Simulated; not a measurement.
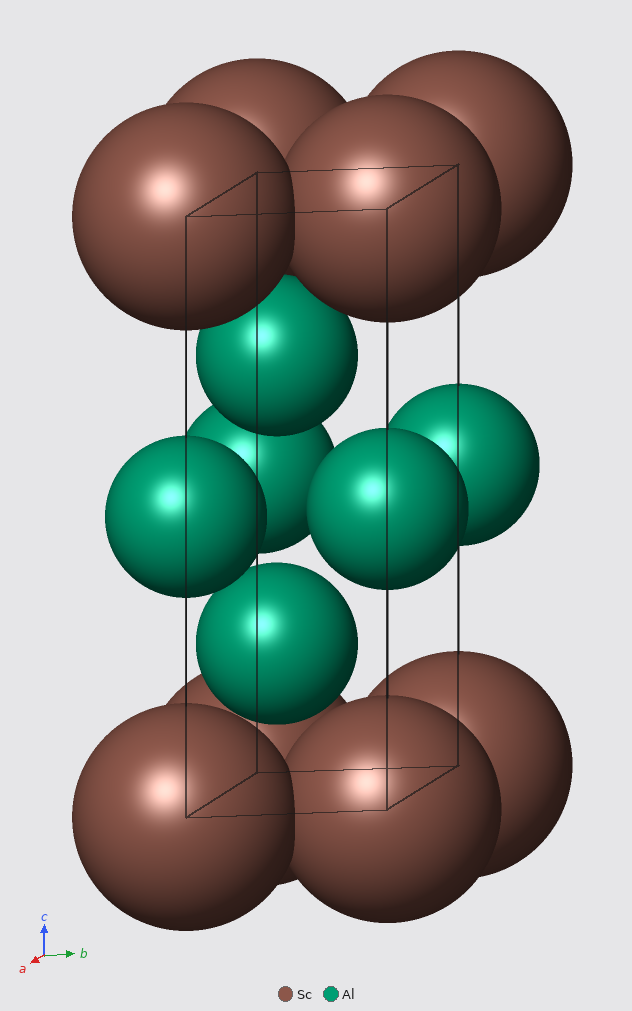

A space-filling rendering, viewed slightly off an axis. The frame is the conventional unit cell; atoms at its boundary are shown with their periodic copies. Cell: a = 3.05 Å, b = 3.05 Å, c = 9.21 Å, α = 90.00°, β = 90.00°, γ = 120.00°.

Origin of the cell: a structure type filled with these elements by a generator (whether the compound takes this form wasn't checked). Earlier steps of the study may have refined or changed the cell and positions. It was the input of a calculation with the program.

> What is this?

The formula is ScAl₃. It is primitive hexagonal, space group P-6m2 (No. 187). It has 4 atoms to the cell (1 Sc, 3 Al). About every Sc there are six Sc and six Al in an anticuboctahedral arrangement (about 3.0 Å to Sc, 3.0 Å to Al). Al takes two kinds of site: 1b with six Al at about 2.8 Å; 2i with three Sc and three Al (about 3.0 Å to Sc, 2.8 Å to Al).

Theory: DFT PBE, scalar-relativistic, plane waves, PAW. Numerical settings: wavefunction cutoff 420 eV, 18×18×6 k-mesh, Gaussian smearing of 0.1 eV, no spin polarisation.

> What is the band gap, if any?

No gap: in this calculation bands cross the Fermi level.

> What are the atomic charges by Bader's partition?

Sc +0.86 e; Al -0.35 to -0.16 e.

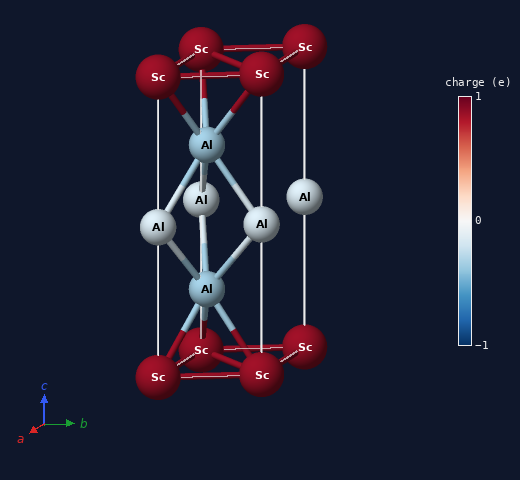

The atoms coloured by those charges. The run's cell of 4 atoms is drawn.

> Is the structure in equilibrium?

Yes. All forces vanish to within 0.01 eV/Å. The pressure is 0.0 GPa, close to zero.

A run of the PBE single point behind this (4 atoms in its input) took 88 s (wall time) on one thread of Intel Xeon Platinum 8259CL (Skylake/Cascade Lake), with a peak memory of 0.58 GiB. The command was `dft run input.yaml --threads 1 --pin off --max-ram 2560MiB --backend cpu --events-out ev --progress --plain --runs-dir out`. The host was shared with other jobs. The program was a development build.
